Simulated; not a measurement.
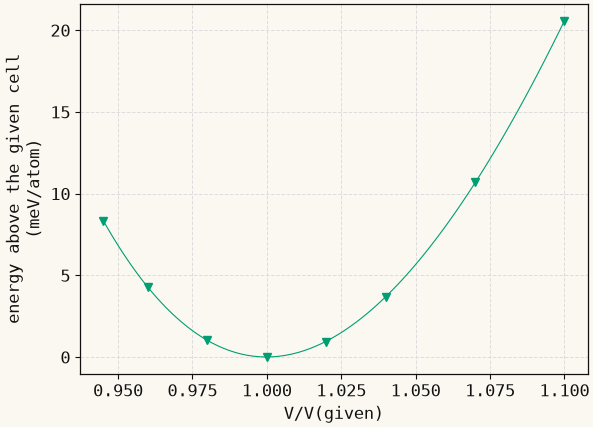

Calculation: plane-wave density functional theory, PAW datasets, Gaussian smearing 0.05 eV: equation of state, the given cell scaled in volume with shape and atoms relaxed at each volume (as far as symmetry leaves them free); third-order Birch-Murnaghan fit. Level: PBE, no spin polarisation.

PAW set soft_2; wave cutoff 600 eV; k mesh 4×4×6; symmetry use detected.

Cell as given: a = 7.766 Å, b = 7.766 Å, c = 4.569 Å, α = 90.00°, β = 90.00°, γ = 120.00°; 8 atoms.

Energy above the given cell against V/V(given) for AcCl₃, space group P6_3/m (No. 176) (cell built by us, not taken from a database).

V(given) is 29.82 Å³/atom.

A third-order Birch–Murnaghan fit gives V0 = 29.82 Å³/atom, B0 = 26.7 GPa and B′ = 5.0. The energy above the given cell is 8.34 meV/atom at V/V(given) 0.945 and 20.57 meV/atom at 1.100; the lowest computed point is at V/V(given) 1.000 (0.00 meV/atom).

Wall-clock times with 8 atoms in the input, where recorded: PBE fixed-volume relaxation (7 runs), 32 to 43 s each; PBE single point, 75 s. They ran on 4 threads of Arm Neoverse V1. Each time covers all that its run computed. The hosts were shared with other jobs. The program was a development build.
